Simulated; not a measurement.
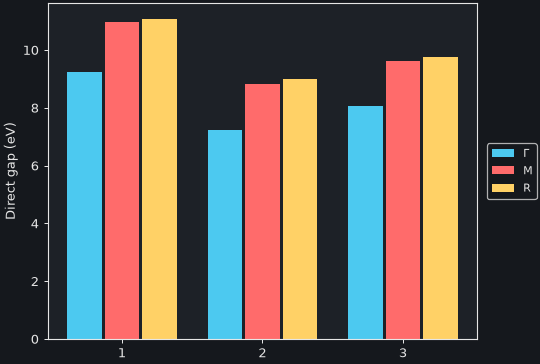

Direct gap at each named k point, by several methods on one cell of cubic perovskite-type CsCaF₃, space group Pm-3m, 5 atoms in the cell, relaxed with r2SCAN; cubic a = 4.516 Å. All runs are without spin-orbit coupling and carry no moments.

Which column is which method? They are PBE, HSE06 and r2SCAN.

Answer. 1 is HSE06; 2 is PBE; 3 is r2SCAN.

```csv
method,program,Γ (eV),M (eV),R (eV)
PBE,unnamed code,7.22,8.83,8.99
r2SCAN,unnamed code,8.07,9.61,9.75
HSE06,unnamed code,9.24,10.97,11.07
```

Does HSE06 open these direct gaps by one amount over PBE?

Answer. The shifts are +2.02 eV at Γ, +2.14 eV at M and +2.08 eV at R, and at points that aren't plotted +2.07 eV (X): over the named points that both runs hold, a spread of 0.12 eV on a mean of 2.08 eV, so one shift describes them well.

Settings. PBE: built-in PAW set, 6×6×6 k mesh, 420 eV cutoff, Fermi-Dirac smearing of 0.02 eV. r2SCAN: built-in PAW set, 6×6×6 k mesh, 500 eV cutoff, fixed occupations. HSE06: built-in PAW set, 4×4×4 k mesh, 420 eV cutoff, fixed occupations.

The cell was built by a generator and needn't be a form met in nature. LDA, GGA and most meta-GGA functionals understate gaps. r2SCAN and HSE06: the PAW data sets were made with another functional.

Wall time of the runs with 5 atoms in the input: PBE single point, 1.1 s; r2SCAN single point, 2.6 s; HSE06 single point, 27 s. They ran on 4 threads of Arm Neoverse V2. Launch command: `dft run input.yaml --threads 4 --pin off --max-ram 4608MiB --backend cpu --events-out ev --progress --plain --runs-dir out`. Each time covers all that its run computed. The hosts were shared with other jobs. The program was a development build.
